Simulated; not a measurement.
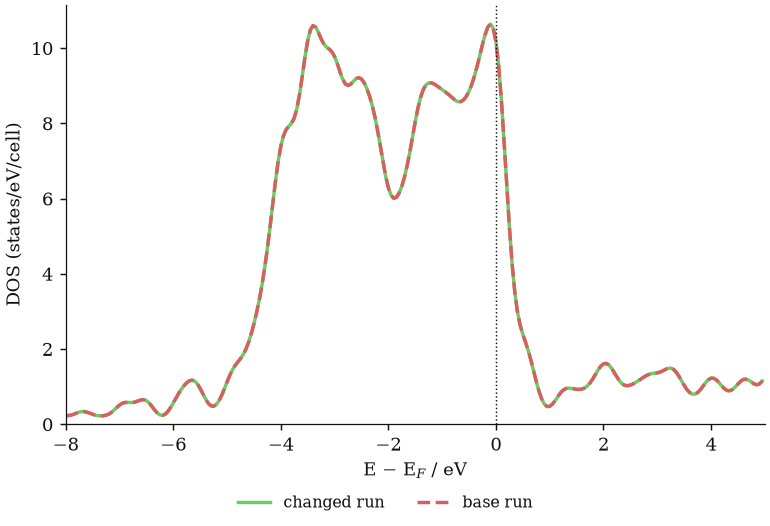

Densities of states of two runs on Ni, space group Cmce, 4 atoms in the cell, each from its own Fermi level, built from the levels of each run's k mesh with Gaussians 0.4 eV wide, which blur the band edges.

Base run: DFT with PBE, PAW plane waves, no spin polarisation, 6×6×5 k mesh, 420 eV cutoff, Fermi-Dirac smearing of 0.1 eV.

The second run changes basis.ecutrho_ratio from the default to 12.

What does the change do to the electronic structure?

Answer. Almost nothing at this scale: the two curves lie nearly on top of each other. Both runs have no gap on their mesh. The free energy is unchanged within 0.1 meV an atom.

On the base run: The run has no spin polarisation, so a magnetic state may lie lower. The structure was built from a prototype or by substitution, so it need not be a known phase. The atoms aren't at rest in this cell (largest force 0.5 eV/Å), so the relaxed material can differ.

Cost: of two timed runs behind this (inputs of 4 atoms), the shorter took 4.7 s of wall time and the longer 5 s, on one thread (processor not recorded). Launch command: `dft run input.yaml --threads 1 --pin off --max-ram 2560MiB --backend cpu --events-out ev --progress --plain --runs-dir out`. The program was a development build.
